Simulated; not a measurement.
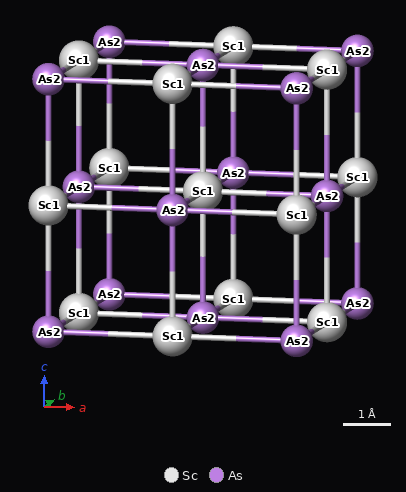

Figure 1. The input geometry (ball-and-stick view of the cell 4 times as large as that of the calculation, set on its symmetry axes, seen slightly off an axis; atoms are numbered from 1 in the order of the input).

# ScAs: single-point calculation

- system: ScAs (2 atoms in the cell)
- method: DFT, PBE, plane waves, PAW, no spin polarisation

The structure was built on a prototype by a generator; it need not be a known phase. Some settings of this run were made unusual or wrong on purpose. Figures and captions count atoms from 1; the log counts them from 0 in places.

The program's output
```
Engine: dft, aarch64-unknown-linux-gnu
Pseudopotentials: kind: paw
Pseudopotential: Sc, paw, valence charge 11, recommended cutoff 420 eV (normal), Sc.paw
Pseudopotential: As, paw, valence charge 15, recommended cutoff 420 eV (normal), As.paw
Functional definition: PBE
  parameter kappa = 0.804
  parameter beta = 0.06672455060314922
  exchange = pbe_x(kappa = kappa, mu = beta*pi^2/3)
  correlation = pbe_c(beta = beta)
Crystal: 2 atoms, lattice volume = 41.224 Å³
Basis set: ecut = 420 eV, 821 PW (Γ), exchange–correlation on 54×54×54 points (8 copies of the dense FFT grid, shifted against one another)
Bands: 17, of which v1, the nominal top of the filled ones, is band 13 counted from 1 (12 counted from 0)
Symmetry: 48 space group operations
Space group: Fm-3m (ITA 225), of the structure as read, at distance tolerance 3.5e-5 Å
k-points: 47 of 1000
Non-local potential: Sc, projectors of the file, l = 0: 3, l = 1: 2, l = 2: 3, l = 3: 1
Non-local potential: As, projectors of the file, l = 0: 2, l = 1: 2, l = 2: 3, l = 3: 1
PAW form: soft (Blöchl's): semilocal exchange-correlation on the pseudo side does not see the compensation charge
PAW one-centre angular grid: Sc, 590 points (default); XC on 64 Gauss nodes
PAW one-centre angular grid: As, 590 points (default); XC on 64 Gauss nodes
Initial density: superposition of atomic densities (neutral atoms: chi_scale 0, normalization atom), corrected by the library's trained network
Initial wavefunctions: pseudopotential atomic-orbital guess
Functional: x = pbe(κ = 0.804, μ = 0.2195149727645171), c = pbe(β = 0.06672455060314922)
SCF iter   1: F=—  HF=-6994.707194 eV  |F-HF|=—  |Δ(HF+E_count)|=         —  Δρ=6.52e-4  dr2=1.21e-4  ethr=1.77e-3  ⟨swp⟩=4.9  Hψ=3332  notcnv=0
preconditioner: auto → Resta (q_TF=auto, 2.527 Å⁻¹)  ε∞=6.8  [insulator: Δε(μ)=0.058 eV  Ē_g=6.778 eV  σ=0.050 eV  W_gap=0.58  n_scr=14 (ndim 1)  ℏωp=16.4 eV  f_vac=0.000  D(μ)=0.71/eV (n_scr^D=0)  ε∞_Penn≈6.8]
SCF iter   2: F=—  HF=-6994.706750 eV  |F-HF|=—  |Δ(HF+E_count)|=   4.45e-4  Δρ=6.56e-4  dr2=1.15e-4  ethr=4.64e-7  ⟨swp⟩=2.0  Hψ=1501  notcnv=0
SCF iter   3: F=—  HF=-6994.706750 eV  |F-HF|=—  |Δ(HF+E_count)|=   7.73e-7  Δρ=6.56e-4  dr2=1.15e-4  ethr=4.44e-7  ⟨swp⟩=1.0  Hψ=798  notcnv=0
SCF iter   4: F=—  HF=-6994.706750 eV  |F-HF|=—  |Δ(HF+E_count)|=   1.41e-7  Δρ=6.55e-4  dr2=1.15e-4  ethr=4.43e-7  ⟨swp⟩=1.0  Hψ=798  notcnv=0
SCF iter   5: F=—  HF=-6994.706751 eV  |F-HF|=—  |Δ(HF+E_count)|=   8.45e-7  Δρ=6.54e-4  dr2=1.15e-4  ethr=4.42e-7  ⟨swp⟩=1.0  Hψ=798  notcnv=0
SCF iter   6: F=—  HF=-6994.706752 eV  |F-HF|=—  |Δ(HF+E_count)|=   7.57e-7  Δρ=6.54e-4  dr2=1.14e-4  ethr=4.41e-7  ⟨swp⟩=1.0  Hψ=798  notcnv=0
SCF iter   7: F=—  HF=-6994.706753 eV  |F-HF|=—  |Δ(HF+E_count)|=   6.80e-7  Δρ=6.53e-4  dr2=1.14e-4  ethr=4.40e-7  ⟨swp⟩=1.0  Hψ=798  notcnv=0
SCF iter   8: F=—  HF=-6994.706753 eV  |F-HF|=—  |Δ(HF+E_count)|=   6.82e-7  Δρ=6.53e-4  dr2=1.14e-4  ethr=4.39e-7  ⟨swp⟩=1.0  Hψ=798  notcnv=0
SCF iter   9: F=—  HF=-6994.706754 eV  |F-HF|=—  |Δ(HF+E_count)|=   6.72e-7  Δρ=6.52e-4  dr2=1.14e-4  ethr=4.38e-7  ⟨swp⟩=1.0  Hψ=798  notcnv=0
SCF iter  10: F=—  HF=-6994.706754 eV  |F-HF|=—  |Δ(HF+E_count)|=   2.00e-7  Δρ=6.52e-4  dr2=1.13e-4  ethr=4.37e-7  ⟨swp⟩=1.0  Hψ=798  notcnv=0
SCF iter  11: F=—  HF=-6994.706750 eV  |F-HF|=—  |Δ(HF+E_count)|=   3.93e-6  Δρ=6.51e-4  dr2=1.13e-4  ethr=4.36e-7  ⟨swp⟩=1.0  Hψ=798  notcnv=0
SCF iter  12: F=—  HF=-6994.706754 eV  |F-HF|=—  |Δ(HF+E_count)|=   3.19e-6  Δρ=6.50e-4  dr2=1.13e-4  ethr=4.35e-7  ⟨swp⟩=1.0  Hψ=798  notcnv=0
SCF iter  13: F=—  HF=-6994.706755 eV  |F-HF|=—  |Δ(HF+E_count)|=   9.86e-7  Δρ=6.50e-4  dr2=1.13e-4  ethr=4.34e-7  ⟨swp⟩=1.0  Hψ=798  notcnv=0
SCF iter  14: F=—  HF=-6994.706756 eV  |F-HF|=—  |Δ(HF+E_count)|=   1.08e-6  Δρ=6.49e-4  dr2=1.12e-4  ethr=4.33e-7  ⟨swp⟩=1.0  Hψ=798  notcnv=0
SCF iter  15: F=—  HF=-6994.706757 eV  |F-HF|=—  |Δ(HF+E_count)|=   8.92e-7  Δρ=6.49e-4  dr2=1.12e-4  ethr=4.32e-7  ⟨swp⟩=1.0  Hψ=798  notcnv=0
SCF iter  16: F=—  HF=-6994.706757 eV  |F-HF|=—  |Δ(HF+E_count)|=   8.74e-7  Δρ=6.48e-4  dr2=1.12e-4  ethr=4.31e-7  ⟨swp⟩=1.0  Hψ=798  notcnv=0
SCF iter  17: F=—  HF=-6994.706758 eV  |F-HF|=—  |Δ(HF+E_count)|=   7.92e-7  Δρ=6.48e-4  dr2=1.12e-4  ethr=4.30e-7  ⟨swp⟩=1.0  Hψ=798  notcnv=0
SCF iter  18: F=—  HF=-6994.706759 eV  |F-HF|=—  |Δ(HF+E_count)|=   7.55e-7  Δρ=6.47e-4  dr2=1.11e-4  ethr=4.29e-7  ⟨swp⟩=1.0  Hψ=798  notcnv=0
SCF iter  19: F=—  HF=-6994.706760 eV  |F-HF|=—  |Δ(HF+E_count)|=   7.03e-7  Δρ=6.46e-4  dr2=1.11e-4  ethr=4.28e-7  ⟨swp⟩=1.0  Hψ=798  notcnv=0
SCF iter  20: F=—  HF=-6994.706753 eV  |F-HF|=—  |Δ(HF+E_count)|=   6.97e-6  Δρ=6.46e-4  dr2=1.11e-4  ethr=4.28e-7  ⟨swp⟩=1.0  Hψ=798  notcnv=0
SCF iter  21: F=—  HF=-6994.706756 eV  |F-HF|=—  |Δ(HF+E_count)|=   3.55e-6  Δρ=6.45e-4  dr2=1.11e-4  ethr=4.27e-7  ⟨swp⟩=1.0  Hψ=798  notcnv=0
SCF iter  22: F=—  HF=-6994.706757 eV  |F-HF|=—  |Δ(HF+E_count)|=   4.88e-7  Δρ=6.45e-4  dr2=1.10e-4  ethr=4.26e-7  ⟨swp⟩=1.0  Hψ=798  notcnv=0
SCF iter  23: F=—  HF=-6994.706757 eV  |F-HF|=—  |Δ(HF+E_count)|=   7.49e-7  Δρ=6.44e-4  dr2=1.10e-4  ethr=4.25e-7  ⟨swp⟩=1.0  Hψ=798  notcnv=0
SCF iter  24: F=—  HF=-6994.706758 eV  |F-HF|=—  |Δ(HF+E_count)|=   5.67e-7  Δρ=6.44e-4  dr2=1.10e-4  ethr=4.24e-7  ⟨swp⟩=1.0  Hψ=798  notcnv=0
SCF iter  25: F=—  HF=-6994.706759 eV  |F-HF|=—  |Δ(HF+E_count)|=   8.06e-7  Δρ=6.43e-4  dr2=1.10e-4  ethr=4.23e-7  ⟨swp⟩=1.0  Hψ=798  notcnv=0
SCF iter  26: F=—  HF=-6994.706759 eV  |F-HF|=—  |Δ(HF+E_count)|=   5.70e-7  Δρ=6.42e-4  dr2=1.09e-4  ethr=4.22e-7  ⟨swp⟩=1.0  Hψ=798  notcnv=0
SCF iter  27: F=—  HF=-6994.706760 eV  |F-HF|=—  |Δ(HF+E_count)|=   5.62e-7  Δρ=6.42e-4  dr2=1.09e-4  ethr=4.21e-7  ⟨swp⟩=1.0  Hψ=798  notcnv=0
SCF iter  28: F=—  HF=-6994.706761 eV  |F-HF|=—  |Δ(HF+E_count)|=   6.17e-7  Δρ=6.41e-4  dr2=1.09e-4  ethr=4.20e-7  ⟨swp⟩=1.0  Hψ=798  notcnv=0
SCF iter  29: F=—  HF=-6994.706753 eV  |F-HF|=—  |Δ(HF+E_count)|=   7.78e-6  Δρ=6.41e-4  dr2=1.09e-4  ethr=4.19e-7  ⟨swp⟩=1.0  Hψ=798  notcnv=0
SCF iter  30: F=—  HF=-6994.706757 eV  |F-HF|=—  |Δ(HF+E_count)|=   4.13e-6  Δρ=6.40e-4  dr2=1.09e-4  ethr=4.18e-7  ⟨swp⟩=1.0  Hψ=798  notcnv=0
SCF iter  31: F=—  HF=-6994.706758 eV  |F-HF|=—  |Δ(HF+E_count)|=   8.93e-7  Δρ=6.40e-4  dr2=1.08e-4  ethr=4.18e-7  ⟨swp⟩=1.0  Hψ=1785  notcnv=0
Mixer restart at iter 31: flushing history
iteration 31: the SCF's residuals had fallen too slowly under its mixing. It goes on by minimising its free energy, and can end on another state than longer mixing would; under `scf.algorithm: density_mixing` no SCF does so, but by `scf.convergence.dm_fallback`
SCF iter  32: F=—  HF=-6994.706861 eV  |F-HF|=—  |Δ(HF+E_count)|=   1.03e-4  Δρ=1.76e-4  dr2=2.34e-5  ethr=4.17e-7  ⟨swp⟩=2.0  Hψ=5259  notcnv=0
SCF iter  33: F=—  HF=-6994.706853 eV  |F-HF|=—  |Δ(HF+E_count)|=   7.31e-6  Δρ=1.61e-5  dr2=1.04e-7  ethr=9.01e-8  ⟨swp⟩=1.9  Hψ=3012  notcnv=0
SCF iter  34: F=-6994.706853 eV  HF=-6994.706853 eV  |F-HF|=5.48e-9  |Δ(HF+E_count)|=   2.89e-7  Δρ=2.92e-6  dr2=3.45e-9  ethr=3.85e-10  ⟨swp⟩=2.4  Hψ=2829  notcnv=0
SCF iter  35: F=-6994.706853 eV  HF=-6994.706853 eV  |F-HF|=5.49e-9  |Δ(HF+E_count)|=  9.09e-13  Δρ=2.92e-6  dr2=3.46e-9  ethr=1.33e-11  ⟨swp⟩=2.0  Hψ=2669  notcnv=0
SCF 1 converged in 35 iterations: F = -6994.706853 eV  dr2 = 3.46e-9
  greatest PAW one-centre occupation: 0.999 electrons in one spin orbital (limit 2), on the As atom at site 1 (counted from 0), in its partial waves of l = 2
```

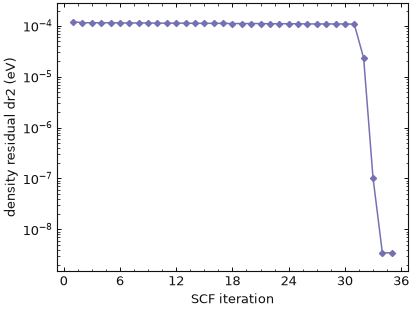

Figure 2. Convergence of the self-consistent field: density residual dr2 against the SCF iteration. The residual lingers near 10⁻⁴ from about step 1 to 31 before it falls again.

```
SCF converged after 35 iterations
Free energy (F): -6994.706853 eV
Harris-Foulkes:  -6994.706853 eV  (|F-HF|=5.49e-9)
Internal energy: -6994.705956 eV  (E = F + TS)
E sigma→0 (E₀):  -6994.706404 eV
Entropy (-TS):   -0.000897 eV (-0.449 meV/atom)
Fermi energy:    11.011548 eV
--- Per-component energies (eV) ---
  E_band       = -365.046357
  E_kinetic    = 366.349212
  E_local      = -2434.432995  (includes V_loc(G=0)·N_el)
  E_nonlocal   = -589.263874
  E_hartree    = 1193.412967
  E_xc         = -185.447025
  E_vxc        = -210.994560  (∫ρ·V_xc dr)
  E_paw        = -2790.341608  (= ΣΔE_a)
  E_vpaw       = 116.466408  (= ΣTr[D̂ρ^β])
  E_aug_tail   = 0.000018  (compensation charges beyond the density's cutoff)
  E_ewald      = -2554.982651
  E_smearing   = -0.000897  (= −TS)
  E_closure    = 0.000000  (closes the sum)
  Σ components = -6994.706853   (vs F -6994.706853, Δ=0.00e0)
--- Forces (eV/Å), atoms counted from 1 ---
  atom   1  Sc     0.00000000    -0.00000000    -0.00000000
  atom   2  As     0.00000000    -0.00000000     0.00000000
  max |Σ_I F_I| component: 7.57e-29 eV/Å
--- Stress (GPa, compression-positive) ---
       -0.001528       0.000000       0.000000
        0.000000      -0.001528      -0.000000
        0.000000       0.000000      -0.001528
  P = ⅓ Tr σ = -0.0015 GPa (-0.015 kbar)
--- Band table (eV; the first three rows and the last of 47) ---
  k-point 0: bands = ["-38.6714", "-23.6887", "-23.6887", "-23.6727", "-23.6727", "-23.6727", "-17.2673", "-17.2673", "-17.2673", "-0.6616", "11.8380", "11.8380", "11.8380", "11.9351", "11.9351", "11.9351", "12.3457"]
  k-point 1: bands = ["-38.6707", "-23.6889", "-23.6889", "-23.6727", "-23.6726", "-23.6726", "-17.2760", "-17.2676", "-17.2676", "-0.5444", "10.6219", "10.9911", "10.9911", "12.1031", "12.1031", "12.4586", "13.2569"]
  k-point 2: bands = ["-38.6690", "-23.6895", "-23.6895", "-23.6726", "-23.6722", "-23.6722", "-17.2987", "-17.2682", "-17.2682", "-0.2117", "9.0672", "10.1535", "10.1535", "12.3982", "12.3982", "12.6981", "14.4498"]
  k-point 46: bands = ["-38.6623", "-23.6895", "-23.6876", "-23.6724", "-23.6712", "-23.6699", "-17.3268", "-17.3130", "-17.2962", "1.0307", "7.6896", "8.2613", "8.6231", "12.6669", "13.4589", "13.6589", "13.8231"]
```

This output came from the following input.

Input file
```yaml
crystal:
  lattice:
    - [0.0, 2.741832471, 2.741832471]
    - [2.741832471, 0.0, 2.741832471]
    - [2.741832471, 2.741832471, 0.0]
  atoms:
    - { symbol: Sc, position: [0.5, 0.5, 0.5] }
    - { symbol: As, position: [0.0, 0.0, 0.0] }
basis:
  ecutwfc: 420
  ecutrho_ratio: 4
kpoints:
  mp_grid: { grid: [10, 10, 10] }
hamiltonian:
  xc: pbe
scf:
  occupations: { method: gaussian, width: 0.05 }
  mixing: { algorithm: anderson, beta: 0.001, ndim: 1 }
  max_iter: 75
output:
  forces: true
  stress: true
```

Command:
```bash
dft run input.yaml --threads 2 --pin off --max-ram 2662MiB --backend cpu --events-out ev --progress --plain --runs-dir out
```

Outcome

| quantity | value |
| --- | --- |
| outcome | converged |
| space group (tolerance 0.01 Å) | Fm-3m (225) |
| electrons treated | 26 |
| free energy | −6994.7069 eV |
| Fermi energy | 11.012 eV |
| pressure | 0.00 GPa |
| largest force (length of the vector) | under 0.001 eV/Å |
| hardware | 2 threads of Arm Neoverse V1, 24 GiB of memory available, shared host |
| wall time | 5.2 s (CPU time 10 s) |
| peak memory | 0.37 GiB |

Notes

The input was spoiled on purpose: mixing far too weak (`scf.mixing`). It hardly changed the energy here: the run converged to that of the sound run within 1 meV per atom.
